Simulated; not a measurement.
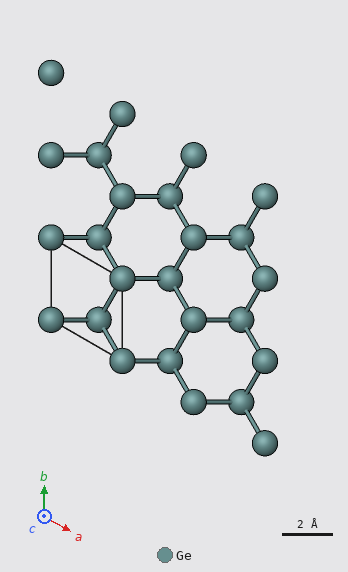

This is the input geometry for a relaxation of a crystal of Ge (a generated structure, set up in P-6m2) (coarse preliminary run). The picture is a ball-and-stick view of the cell of the calculation, repeated 3 × 3 × 1 with one cell outlined, seen along the c axis.

Computed with an electronic-structure code, DFT PBE, scalar-relativistic, plane waves, PAW.

Input
```yaml
crystal:
  lattice:
    - [3.33243292, 0.0, 0.0]
    - [-1.66621646, 2.88597157, 0.0]
    - [0.0, 0.0, 5.25318863]
  atoms:
    - { symbol: Ge, position: [0.66666667, 0.33333333, 0.7249647] }
    - { symbol: Ge, position: [0.66666667, 0.33333333, 0.2750353] }
    - { symbol: Ge, position: [0.0, 0.0, 0.0] }
basis:
  ecutwfc: 420
kpoints:
  mp_grid: { grid: [6, 6, 4] }
hamiltonian:
  xc: pbe
scf:
  occupations: { method: gaussian, width: 0.1 }
  lower_state_search: "off"
output:
  forces: true
  stress: true
  eigenvalues: true
relax:
  adjacent_minimum: "off"
  f_tol: 0.04
  max_steps: 70
  cell: { stress_tol: 0.4 }
```

Launched with:
```bash
dft run input.yaml --threads 1 --pin off --max-ram 2560MiB --backend cpu --events-out ev --progress --plain --runs-dir out
```

Question: Where does the relaxation end?

Answer: The energy falls by 1.421 eV per cell of the calculation in 9 accepted moves (11 points after the start). The largest force component goes from 0.99 to 0.038 eV/Å. The pressure goes from 30.74 to 0.30 GPa. The SCF was repeated twice at an unchanged geometry on a basis and grid sized afresh for the cell, which shifted the energy by 57.3 meV per cell of the calculation at most. The largest moves relative to the cell, 0.13 Å, are those of Ge1 and Ge2. Ge1 goes along +c. Cell: a = b 3.332 → 3.830 Å (+14.9 %), c 5.253 → 5.683 Å (+8.2 %). Volume +42.9 %. Among the contacts that change: Ge1–Ge2 2.364 → 2.820 Å, Ge1–Ge3 2.406 → 2.634 Å, Ge1–Ge2 (another image) 2.890 → 2.862 Å. Bond angles that change, for instance: Ge1–Ge3–Ge2 73.8° → 65.8°, Ge3–Ge2–Ge3 87.7° → 93.3°, Ge1–Ge2–Ge3 126.9° → 122.9°. The space group stays P-6m2 (No. 187).

The structure at the end:

```
CELL_PARAMETERS angstrom
3.82998 0.00000 0.00000
-1.91499 3.31686 0.00000
0.00000 0.00000 5.68267
ATOMIC_POSITIONS crystal
Ge 0.66667 0.33333 0.74815
Ge 0.66667 0.33333 0.25185
Ge 0.00000 0.00000 0.00000
```

After the run, drawn alike:

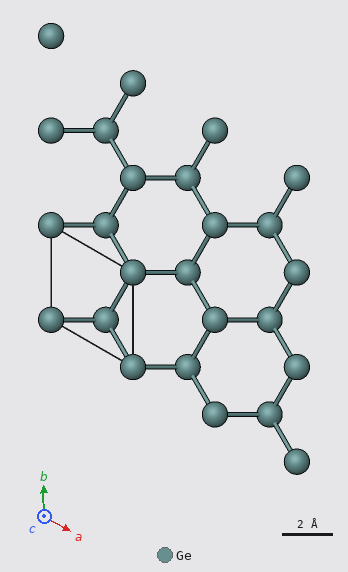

Run time: the PBE cell relaxation behind this (3 atoms in its input) took 39 s (wall time) on one thread of Arm Neoverse V1, with a peak memory of 0.31 GiB. The host was shared, and the program was a development build.
